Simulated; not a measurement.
**Run report: BaZrO$_{3}$, density-of-states calculation**

- system: BaZrO$_{3}$ (Pm-3m, 5 atoms in the cell)
- method: DFT r2SCANh, scalar-relativistic, plane waves, PAW, no spin polarisation

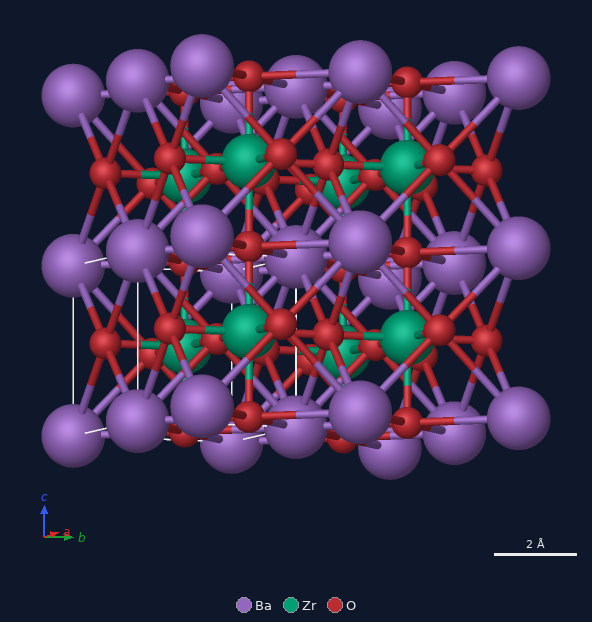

**Figure 1.** The structure (ball-and-stick view of the cell of the calculation, repeated 2 × 2 × 2, seen at an oblique angle). An atom can appear more than once, as a periodic image.

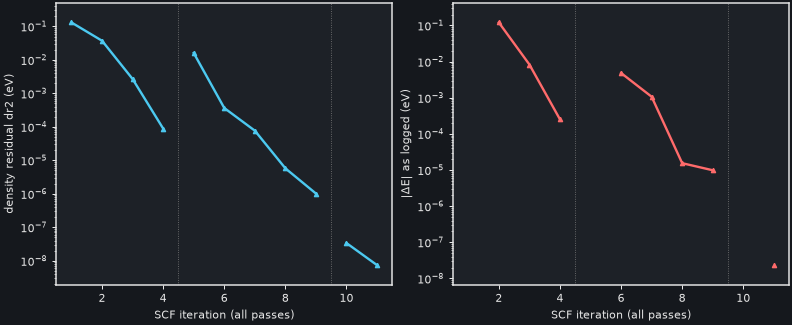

**Figure 2.** Convergence of the self-consistent field: density residual dr2 and size of the energy change against the SCF iteration. The run starts with a semilocal functional; after that each stretch between dotted lines is one SCF of the hybrid functional between two exact rebuilds of the exchange operator by the outer loop. Early passes are stopped at a loose threshold. The passes take 4, 5 and 2 iterations.

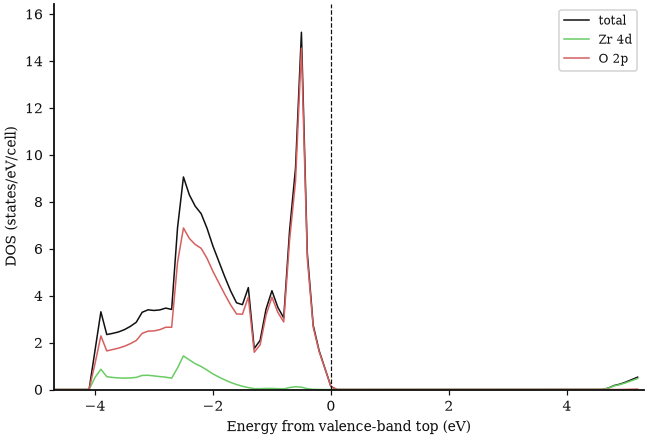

**Figure 3.** Density of states (projected on Löwdin-orthogonalised atomic shells), with energies from the valence-band top. There is a gap of 4.60 eV on the k-point mesh.

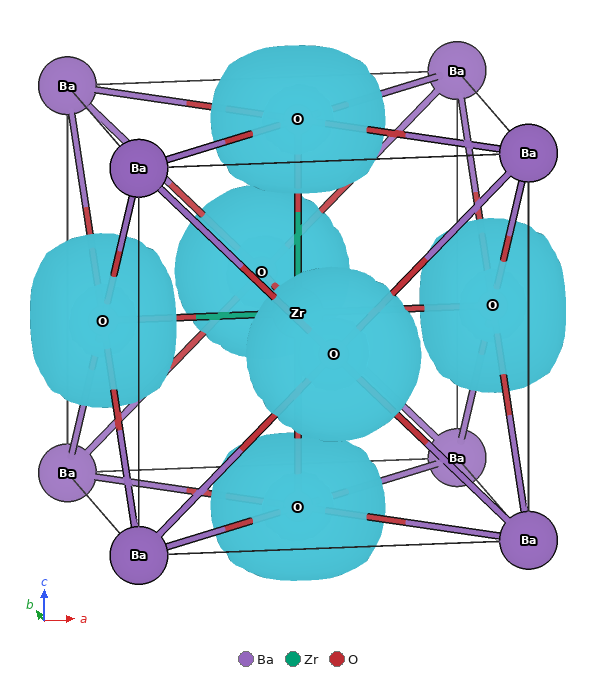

**Figure 4.** Isosurface of the ELF at 0.7 (cyan), seen slightly off an axis. Only the valence region is drawn (cores and ρ < 0.01 e/Å³ removed). Sticks mark near contacts. The outline is the cell set on symmetry axes. Values along some short contacts: Zr–O (2.09 Å): the ELF peaks at about 0.85 in the valence shell of O, 0.6 Å from its nucleus, and drops to about 0.20 between the two atoms. Ba–O (2.96 Å): the ELF is about 0.10 at the midpoint (a closed-shell, largely ionic contact). The plotted fields are those of the smooth pseudo-waves, so they aren't physical inside the PAW spheres.

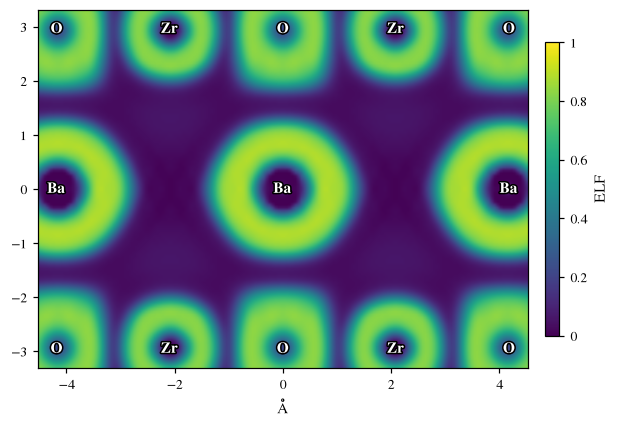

**Figure 5.** ELF on the (011) plane of the conventional cell. Zr–O (2.09 Å): the ELF peaks at about 0.85 in the valence shell of O, 0.6 Å from its nucleus, and drops to about 0.20 between the two atoms. Ba–O (2.96 Å): the ELF is about 0.10 at the midpoint (two separate closed shells). The strong features right at Ba and Zr lie inside the PAW spheres (semicore, d or f shells) and say nothing about bonding.

The input that produced these results follows, with the program's output.

Input file:
```yaml
crystal:
  lattice:
    - [4.1815040793, 0.0, 0.0]
    - [0.0, 4.1815040793, 0.0]
    - [0.0, 0.0, 4.1815040793]
  atoms:
    - { symbol: Ba, position: [0.0, 0.0, 0.0] }
    - { symbol: Zr, position: [0.5, 0.5, 0.5] }
    - { symbol: O, position: [0.0, 0.5, 0.5] }
    - { symbol: O, position: [0.5, 0.5, 0.0] }
    - { symbol: O, position: [0.5, 0.0, 0.5] }
basis:
  ecutwfc: 500
  ecutrho_ratio: 4
kpoints:
  mp_grid: { grid: [4, 4, 4] }
hamiltonian:
  xc: r2scanh
scf:
  occupations: { method: gaussian, width: 0.05 }
  n_extra_bands: 13
output:
  forces: true
  stress: true
  eigenvalues: true
  populations: true
  dos: { projected: true, de: 0.02 }
  write_density: true
  write_potential: true
  elf: true
  volumetric_format: npy
```

Launched with:
```bash
dft run input.yaml --threads 4 --pin off --max-ram 8192MiB --backend cpu --events-out ev --progress --plain --runs-dir out
```

What the program printed:
```
Warning: output.stress: scf.convergence.dr2_threshold = 1e-7 eV (the SCF's general default) is looser than the 5e-10 eV advised for a printed stress (1e-10 eV for each atom of the cell: 5). What an SCF threshold leaves in a stress goes as its square root, and in the free energy as the threshold itself, and one threshold admits the most on a small cell: of the crystals measured, under no hybrid functional and no lock of the moments, on runs that ended without the residual-converged pass, on stresses that held no estimate of that error, the worst erred by over 100 MPa in a component at 1e-7 eV an atom and by under 5 at 1e-10. Set scf.convergence.dr2_threshold to 5e-10 eV or tighter. The threshold is an SCF's pass mark: one that does not reach it within its budget of iterations ends unconverged, or closes short of it on a stop that the run arms, and scf.convergence.dr2_threshold's page says what that costs each kind of run
Warning: output.stress: scf.exx.energy_threshold = 1e-6 eV is looser than the 5e-8 eV advised for a stress under a hybrid functional (1e-8 eV for each atom of the cell: 5). Every SCF of the exchange loop can meet its threshold on dr2 while the loop round them stops early: no threshold on dr2 bounds what that leaves in the stress. Set scf.exx.energy_threshold to 5e-8 eV or tighter. The threshold is the loop's pass mark: a loop that does not reach it within its budget of cycles ends unconverged, and scf.exx.energy_threshold's page has the law
scf.n_extra_bands = 13 over 20 filled bands (N_el = 40.0): the run solves 33 bands
Engine: dft, aarch64-unknown-linux-gnu
Pseudopotentials: kind: paw
Pseudopotential: Ba, paw, valence charge 10, recommended cutoff 500 eV (meta_gga), Ba.paw
Pseudopotential: Zr, paw, valence charge 12, recommended cutoff 500 eV (meta_gga), Zr.paw
Pseudopotential: O, paw, valence charge 6, recommended cutoff 500 eV (meta_gga), O.paw
Functional definition: r2SCANh
  parameter a = 0.1
  parameter k0 = 0.174
  parameter k1 = 0.065
  parameter a1 = 4.9479
  exchange = (1 - a)*r2scan_x(k0 = k0, k1 = k1, a1 = a1) + a*exact_x
  correlation = r2scan_c
Crystal: 5 atoms, lattice volume = 73.113 Å³
Basis set: ecut = 500 eV, 1863 PW (Γ), exchange–correlation on 128×128×128 points (64 copies of the dense FFT grid, shifted against one another)
Bands: 33, of which v1, the nominal top of the filled ones, is band 20 counted from 1 (19 counted from 0)
Symmetry: 48 space group operations
Space group: Pm-3m (ITA 221), of the structure as read, at distance tolerance 4.2e-5 Å
k-points: 10 of 64
Non-local potential: Ba, projectors of the file, l = 0: 3, l = 1: 2, l = 2: 2, l = 3: 2
Non-local potential: Zr, projectors of the file, l = 0: 3, l = 1: 2, l = 2: 2, l = 3: 2
Non-local potential: O, projectors of the file, l = 0: 2, l = 1: 2, l = 2: 1
PAW form: soft (Blöchl's): semilocal exchange-correlation on the pseudo side does not see the compensation charge
PAW frozen core: Ba, regenerated for the run's functional, and the local potential with it (the file was generated under x = pbe(κ = 0.804, μ = 0.2195149727645171), c = pbe(β = 0.06672455060314922))
PAW frozen core: Zr, regenerated for the run's functional, and the local potential with it (the file was generated under x = pbe(κ = 0.804, μ = 0.2195149727645171), c = pbe(β = 0.06672455060314922))
PAW frozen core: O, regenerated for the run's functional, and the local potential with it (the file was generated under x = pbe(κ = 0.804, μ = 0.2195149727645171), c = pbe(β = 0.06672455060314922))
PAW one-centre angular grid: Ba, 302 points (default); XC on 160 Gauss nodes
PAW one-centre angular grid: Zr, 590 points (default); XC on 160 Gauss nodes
PAW one-centre angular grid: O, 302 points (default); XC on 160 Gauss nodes
Initial density: superposition of atomic densities (neutral atoms: chi_scale 0, normalization atom), corrected by the library's trained network
Initial wavefunctions: pseudopotential atomic-orbital guess
Functional: x = r2scan, c = r2scan; τ floored in thin density (d = 2e-4 eV/Å³), warm-up for x = 0.9 r2scan + 0.1 exact, c = r2scan; τ floored in thin density (d = 2e-4 eV/Å³)
SCF iter   1: F=—  HF=-11875.291590 eV  |F-HF|=—  |Δ(HF+E_count)|=         —  Δρ=1.17e-2  dr2=1.31e-1  dr2_τ=2.35e-1  ethr=1.77e-3  ⟨swp⟩=13.7  Hψ=1939  notcnv=0
preconditioner: auto → none  [insulator: Δε(μ)=4.063 eV  Ē_g=19.419 eV  σ=0.050 eV  W_gap=1.00  n_scr=18 (ndim 8)  ℏωp=26.8 eV  f_vac=0.000  D(μ)=0.00/eV (n_scr^D=0)]
SCF iter   2: F=—  HF=-11875.412734 eV  |F-HF|=—  |Δ(HF+E_count)|=   1.21e-1  Δρ=9.65e-3  dr2=3.73e-2  dr2_τ=1.20e-2  ethr=3.28e-4  ⟨swp⟩=6.8  Hψ=1045  notcnv=0  defer=1
iter 3 solved again at ethr=6.55e-6 eV; its pass at ethr=9.32e-5 eV (dr2=2.62e-3 eV) is discarded
SCF iter   3: F=—  HF=-11875.404410 eV  |F-HF|=—  |Δ(HF+E_count)|=   8.32e-3  Δρ=2.64e-3  dr2=2.69e-3  dr2_τ=3.44e-4  ethr=6.55e-6  ⟨swp⟩=3.6  Hψ=1388  notcnv=0  defer=1
SCF iter   4: F=-11875.404145 eV  HF=-11875.404157 eV  |F-HF|=1.16e-5  |Δ(HF+E_count)|=   2.53e-4  Δρ=6.31e-4  dr2=8.90e-5  dr2_τ=2.58e-5  ethr=6.55e-6  ⟨swp⟩=3.7  Hψ=623  notcnv=0  defer=1
SCF 1 stopped early in 4 iterations: F = -11875.404145 eV  dr2 = 8.90e-5
  greatest PAW one-centre occupation: 0.992 electrons in one spin orbital (limit 2), on the Zr atom at site 1 (counted from 0), in its partial waves of l = 1
Initial density: handed on by an earlier stage of this run
Initial wavefunctions: those handed on with the density
Functional: x = 0.9 r2scan + 0.1 exact, c = r2scan; τ floored in thin density (d = 2e-4 eV/Å³)
Frozen-core exchange: fock
SCF iter   1: F=—  HF=-11874.763153 eV  |F-HF|=—  |Δ(HF+E_count)|=         —  Δρ=3.60e-3  dr2=1.61e-2  dr2_τ=6.97e-4  ethr=2.22e-6  ⟨swp⟩=11.8  Hψ=1664  notcnv=0
preconditioner: auto → none  [insulator: Δε(μ)=4.704 eV  Ē_g=20.511 eV  σ=0.050 eV  W_gap=1.00  n_scr=18 (ndim 8)  ℏωp=26.8 eV  f_vac=0.000  D(μ)=0.00/eV (n_scr^D=0)]
SCF iter   2: F=—  HF=-11874.758308 eV  |F-HF|=—  |Δ(HF+E_count)|=   4.84e-3  Δρ=9.01e-4  dr2=3.66e-4  dr2_τ=5.81e-5  ethr=2.22e-6  ⟨swp⟩=4.3  Hψ=1017  notcnv=0
SCF iter   3: F=—  HF=-11874.759382 eV  |F-HF|=—  |Δ(HF+E_count)|=   1.07e-3  Δρ=3.31e-4  dr2=7.70e-5  dr2_τ=2.75e-6  ethr=7.36e-7  ⟨swp⟩=4.6  Hψ=642  notcnv=0  defer=3
SCF iter   4: F=—  HF=-11874.759366 eV  |F-HF|=—  |Δ(HF+E_count)|=   1.55e-5  Δρ=9.53e-5  dr2=5.77e-6  dr2_τ=2.94e-7  ethr=1.86e-7  ⟨swp⟩=3.5  Hψ=576  notcnv=0  defer=1
SCF iter   5: F=-11874.759375 eV  HF=-11874.759376 eV  |F-HF|=7.83e-7  |Δ(HF+E_count)|=   9.87e-6  Δρ=3.55e-5  dr2=1.02e-6  dr2_τ=7.51e-8  ethr=1.17e-8  ⟨swp⟩=5.5  Hψ=936  notcnv=0  defer=2
SCF 2 stopped early in 5 iterations: F = -11874.759375 eV  dr2 = 1.02e-6
  greatest PAW one-centre occupation: 0.991 electrons in one spin orbital (limit 2), on the Zr atom at site 1 (counted from 0), in its partial waves of l = 1
hybrid outer 1: dexx = +1.045e-3 eV, tail = 2.54e-6 eV
Frozen-core exchange: fock
SCF iter   1: F=—  HF=-11874.759373 eV  |F-HF|=—  |Δ(HF+E_count)|=         —  Δρ=7.44e-6  dr2=3.38e-8  dr2_τ=5.35e-9  ethr=3.17e-8  ⟨swp⟩=9.5  Hψ=983  notcnv=0
preconditioner: auto → none  [insulator: Δε(μ)=4.600 eV  Ē_g=16.333 eV  σ=0.050 eV  W_gap=1.00  n_scr=18 (ndim 8)  ℏωp=23.8 eV  f_vac=0.000  D(μ)=0.00/eV (n_scr^D=0)]
SCF iter   2: F=-11874.759373 eV  HF=-11874.759373 eV  |F-HF|=1.30e-9  |Δ(HF+E_count)|=   2.34e-8  Δρ=4.73e-6  dr2=7.41e-9  dr2_τ=3.45e-9  ethr=8.01e-11  ⟨swp⟩=4.6  Hψ=817  notcnv=0
SCF 3 converged in 2 iterations: F = -11874.759373 eV  dr2 = 7.41e-9
  Residual-converged pass: ⟨swp⟩=3.2  Hψ=744  notcnv=0  max |occ|·‖R‖ = 2.3e-6 eV (tolerance 2.4e-6 eV)  dr2=7.52e-9  dr2_τ=3.57e-9  dr2_onsite=3.50e-10  max |Δocc| = 0.0e0
hybrid outer 2: dexx = +2.752e-8 eV, tail = 2.25e-8 eV, Δε = 7.26e-4 eV (about 8.74e-5 eV left of the loop's levels)
hybrid SCF converged: 2 outer / 7 inner (+4 warm-up), last move |dexx| = 2.75e-8 eV, tail = 2.25e-8 eV
Stability not checked: this state was not tested for a lower state beside it, because the functional holds exact exchange (a hybrid, or Hartree-Fock), whose exchange loop this test does not read (fock_operator; see scf.lower_state_search)
Free energy (F): -11874.759373 eV
Frozen-core exchange: fock
Harris-Foulkes:  -11874.759373 eV  (|F-HF|=1.30e-9)
Internal energy: -11874.759373 eV  (E = F + TS)
E sigma→0 (E₀):  -11874.759373 eV
Fermi energy:    11.391529 eV
--- Per-component energies (eV) ---
  E_band       = -147.715206
  E_kinetic    = 1037.859563
  E_local      = -1930.730830  (includes V_loc(G=0)·N_el)
  E_nonlocal   = 270.872770
  E_hartree    = 686.624987
  E_xc         = -490.140335
  E_vxc        = -617.933643  (∫ρ·V_xc dr)
  E_exx        = -50.430168  (= α·E_x^exact, valence–valence)
  E_paw        = -8698.315072  (= ΣΔE_a)
  E_vpaw       = -214.778401  (= ΣTr[D̂ρ^β])
  E_aug_tail   = 0.003041  (compensation charges beyond the density's cutoff)
  E_vtau       = 34.603075  (kinetic-family band-sum trace: ∫τ·v_τ [+ j·A + Jᵃ·Aᵃ] dr)
  E_ewald      = -2700.113413
  E_core_change = -0.389916  (= ΣΔE_core)
  E_smearing   = -0.000000  (= −TS)
  E_closure    = 0.000000  (closes the sum)
  Σ components = -11874.759373   (vs F -11874.759373, Δ=0.00e0)
--- Forces (eV/Å), atoms counted from 1 ---
  atom   1  Ba    -0.00000000     0.00000000    -0.00000000
  atom   2  Zr     0.00000000    -0.00000000    -0.00000000
  atom   3  O      0.00000000     0.00000000    -0.00000000
  atom   4  O      0.00000000    -0.00000000     0.00000000
  atom   5  O      0.00000000    -0.00000000     0.00000000
  max |Σ_I F_I| component: 8.60e-29 eV/Å
--- Stress (GPa, compression-positive) ---
        1.789159       0.000000      -0.000000
        0.000000       1.789159       0.000000
        0.000000       0.000000       1.789159
  P = ⅓ Tr σ = 1.7892 GPa (17.892 kbar)
--- Band table (eV; the first three rows and the last of 10) ---
  k-point 0: bands = ["-40.3035", "-17.2937", "-17.2937", "-17.2937", "-17.2104", "-8.7390", "-8.4993", "-8.4993", "-1.5829", "-1.5829", "-1.5829", "7.5789", "7.5789", "7.5789", "8.0278", "8.0278", "8.0278", "8.8611", "8.8611", "8.8611", "13.6913", "13.6913", "13.6913", "15.1719", "15.1719", "16.7762", "18.0702", "18.0702", "19.2554", "19.2554", "19.2554", "21.7644", "22.1305"]
  k-point 1: bands = ["-40.3016", "-17.5448", "-17.2892", "-17.2892", "-17.0820", "-8.7999", "-8.4886", "-8.0051", "-1.5419", "-1.5419", "-1.4825", "6.5075", "7.3839", "7.3839", "7.6119", "7.6119", "7.6857", "7.8042", "8.7024", "8.7024", "13.8717", "14.9172", "14.9172", "16.0472", "16.1272", "17.9830", "18.0718", "18.6081", "19.4519", "19.4519", "19.7376", "21.6959", "22.0338"]
  k-point 2: bands = ["-40.2996", "-17.7144", "-17.2848", "-17.2848", "-17.0251", "-8.9181", "-8.4779", "-7.4056", "-1.5002", "-1.5002", "-1.3827", "5.2205", "7.1232", "7.1232", "7.2881", "7.3228", "7.3228", "7.3878", "8.6074", "8.6074", "14.0842", "16.3066", "16.3066", "17.0303", "17.3739", "18.0287", "18.0586", "19.3442", "19.3442", "19.6510", "20.5373", "21.6533", "22.1814"]
  k-point 9: bands = ["-40.2920", "-17.5885", "-17.5885", "-17.5885", "-17.0590", "-7.4323", "-7.4323", "-7.4323", "-2.1119", "-2.1119", "-2.1119", "5.1119", "5.1119", "5.4343", "6.5136", "6.5136", "6.5136", "9.0918", "9.0918", "9.0918", "16.6594", "16.6594", "16.6594", "17.6935", "17.6935", "17.6935", "19.9175", "19.9175", "21.4026", "21.4026", "21.4026", "21.6408", "21.7690"]
--- Löwdin populations: 5 sites ---
  site symbol       q [e]
     0     Ba      8.1904
     1     Zr     10.6328
     2      O      6.9381
     3      O      6.9381
     4      O      6.9381
  spilling = 0.009066 (of n_electrons = 40.000000)
```

File populations.tsv:
```
# site	symbol	l	j	q
# orbitals = lowdin
# n_electrons = 40.000000
# spilling = 0.009066
0	Ba	0_5S	-	1.927639
0	Ba	0_6S	-	0.316950
0	Ba	1_5P	-	5.945806
1	Zr	0_4S	-	1.939518
1	Zr	0_5S	-	0.452169
1	Zr	1_4P	-	5.981014
1	Zr	2_4D	-	2.260071
2	O	0_2S	-	1.765743
2	O	1_2P	-	5.172317
3	O	0_2S	-	1.765743
3	O	1_2P	-	5.172317
4	O	0_2S	-	1.765743
4	O	1_2P	-	5.172317
```

Summary:

```json
{"quantity": "outcome", "value": "converged"}
{"quantity": "space group (tolerance 0.01 Å)", "value": "Pm-3m (221)"}
{"quantity": "electrons treated", "value": "40"}
{"quantity": "free energy", "value": "−11874.7594 eV"}
{"quantity": "Fermi energy", "value": "11.392 eV"}
{"quantity": "gap on the k-point mesh", "value": "4.60 eV"}
{"quantity": "pressure", "value": "1.79 GPa"}
{"quantity": "largest force (length of the vector)", "value": "under 0.001 eV/Å"}
{"quantity": "hardware", "value": "4 threads of Arm Neoverse N1, 24 GiB of memory available, shared host"}
{"quantity": "wall time", "value": "33 s (CPU time 1.8 min)"}
{"quantity": "peak memory", "value": "1.7 GiB"}
```

The program warns: the exchange loop's threshold is looser than advised for the stress; the SCF threshold is looser than advised for the printed stress.
